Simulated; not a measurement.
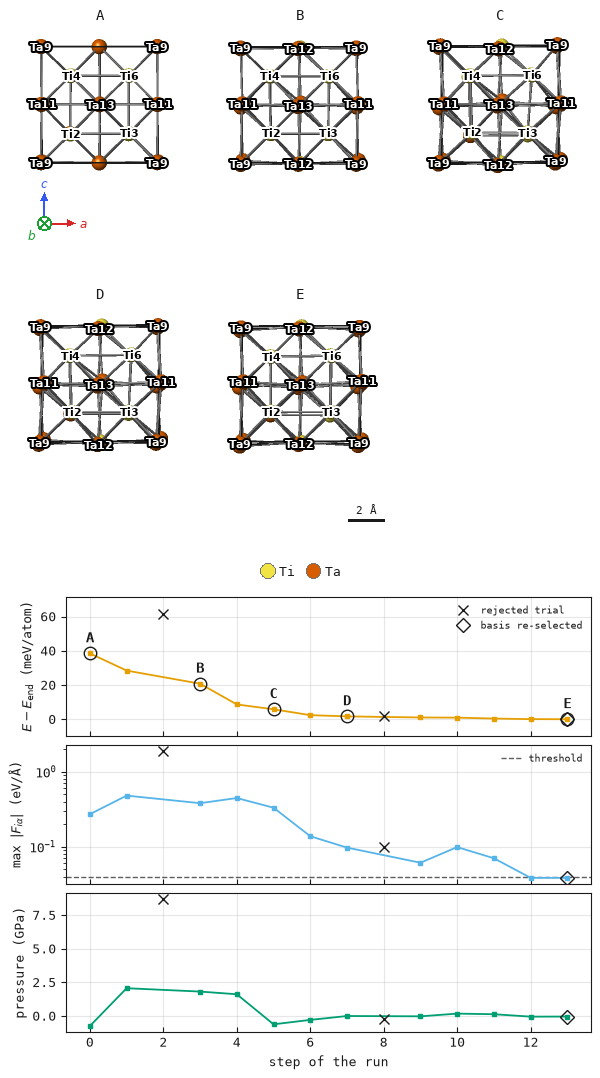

Frames of a relaxation of crystalline TaTi (a generated structure, set up in P1) (coarse preliminary run), marked on the history of the run. A ball-and-stick model of the cell of the calculation, seen along the b axis.

Case: elements placed on the bcc lattice with unlike neighbours.

Level of theory: DFT PBE, scalar-relativistic, plane waves, PAW.

Input
```yaml
crystal:
  lattice:
    - [6.58545928, 0.0, 0.0]
    - [0.0, 6.58545928, 0.0]
    - [0.0, 0.0, 6.58545928]
  atoms:
    - { symbol: Ti, position: [0.5008522405, 0.9936137673, 0.0001888771] }
    - { symbol: Ti, position: [0.24803517, 0.2474463394, 0.2454750801] }
    - { symbol: Ti, position: [0.7511663446, 0.2452256704, 0.2527026903] }
    - { symbol: Ti, position: [0.2494674699, 0.2492485855, 0.7482147727] }
    - { symbol: Ti, position: [0.7497283384, 0.7541981057, 0.2477876255] }
    - { symbol: Ti, position: [0.751287473, 0.2497080453, 0.7506389451] }
    - { symbol: Ti, position: [0.2518175633, 0.7512502702, 0.7496882775] }
    - { symbol: Ti, position: [0.7514689124, 0.752615004, 0.7502079246] }
    - { symbol: Ta, position: [0.9954069397, 0.0025333131, 0.0001947186] }
    - { symbol: Ta, position: [0.0014182108, 0.5016787258, 0.0072282071] }
    - { symbol: Ta, position: [0.9992362311, 0.999259538, 0.5025826828] }
    - { symbol: Ta, position: [0.4957394241, 0.4972912037, 0.9989932799] }
    - { symbol: Ta, position: [0.4986517505, 0.0029588274, 0.4996141141] }
    - { symbol: Ta, position: [0.9975123165, 0.5001765108, 0.5019449144] }
    - { symbol: Ta, position: [0.2440534089, 0.749434003, 0.2494540347] }
    - { symbol: Ta, position: [0.5012358275, 0.5009117518, 0.5049339321] }
  symmetry: { detect: false }
basis:
  ecutwfc: 420
kpoints:
  mp_grid: { grid: [2, 2, 2], shift: [0.5, 0.5, 0.5] }
hamiltonian:
  xc: pbe
scf:
  occupations: { method: gaussian, width: 0.1 }
  lower_state_search: "off"
output:
  forces: true
  stress: true
  eigenvalues: true
relax:
  adjacent_minimum: "off"
  f_tol: 0.04
  max_steps: 50
  cell: { stress_tol: 0.3 }
```

Launched with:
```bash
dft run input.yaml --threads 4 --pin off --max-ram 9216MiB --backend cpu --events-out ev --progress --plain --runs-dir out
```

> What happens along the run?

The atom that moves furthest relative to the cell is Ta14 (0.20 Å roughly along [−1 1 −1]). By element the largest moves are Ta 0.20 Å, Ti 0.13 Å. The volume changes by +0.6 %, with a 6.585 → 6.718 Å (+2.0 %), b 6.585 → 6.529 Å (−0.9 %), c 6.585 → 6.557 Å (−0.4 %), α 90.0° → 92.4°, β 90.0° → 89.4°, γ 90.0° → 90.7°. Among the contacts that change: Ta14–Ta16 3.317 → 3.608 Å, Ti3–Ta12 2.894 → 3.183 Å, Ta9–Ta10 3.288 → 3.013 Å, Ti1–Ti4 2.886 → 3.156 Å. The space group stays P1 (No. 1). Over 10 accepted moves (13 points after the start) the energy falls by 38.5 meV per atom. Largest force component: 0.27 eV/Å at the start, 0.038 eV/Å at the end. The pressure goes from −0.75 to −0.05 GPa. The line search rejected the trial steps at points 2, 8 of the run, counted from 0. At 1 point the geometry stayed and the basis and grid were re-selected for the new cell (energy shift of less than 0.05 meV per atom at most each time). Cost: 98 s on 4 threads of Arm Neoverse V1, on a shared host, peak memory 0.91 GiB. From step 0 to 3: Ta14 moves most (0.13 Å), volume −1.6 %, energy −17.7 meV per atom. From step 3 to 5: Ta9 moves most (0.16 Å), volume +2.8 %, energy −14.9 meV per atom. From step 5 to 7: Ta9 moves most (0.08 Å), volume −0.6 %, energy −4.1 meV per atom. From step 7 to 13: Ti3 moves most (0.09 Å), volume +0.1 %, energy −1.7 meV per atom.

| step | E − E(0), meV/atom | largest force component, eV/Å | pressure, GPa | volume, Å³/atom | note |
| --- | --- | --- | --- | --- | --- |
| 0 | 0.00 | 0.2715 | -0.75 | 17.850 |  |
| 1 | -10.05 | 0.4802 | 2.06 | 17.505 |  |
| 2 | 23.22 | 1.8770 | 8.68 | 17.083 | rejected |
| 3 | -17.71 | 0.3807 | 1.81 | 17.561 |  |
| 4 | -29.82 | 0.4458 | 1.61 | 17.757 |  |
| 5 | -32.65 | 0.3314 | -0.63 | 18.048 |  |
| 6 | -36.08 | 0.1381 | -0.30 | 17.947 |  |
| 7 | -36.80 | 0.0974 | -0.01 | 17.935 |  |
| 8 | -36.78 | 0.0978 | -0.20 | 17.948 | rejected |
| 9 | -37.44 | 0.0612 | -0.03 | 17.927 |  |
| 10 | -37.53 | 0.0990 | 0.17 | 17.921 |  |
| 11 | -38.06 | 0.0702 | 0.12 | 17.927 |  |
| 12 | -38.41 | 0.0385 | -0.06 | 17.956 |  |
| 13 | -38.46 | 0.0385 | -0.05 | 17.956 | same geometry, new basis |

Limits of the set-up: the k-point mesh is coarse for a cell with partly filled bands.
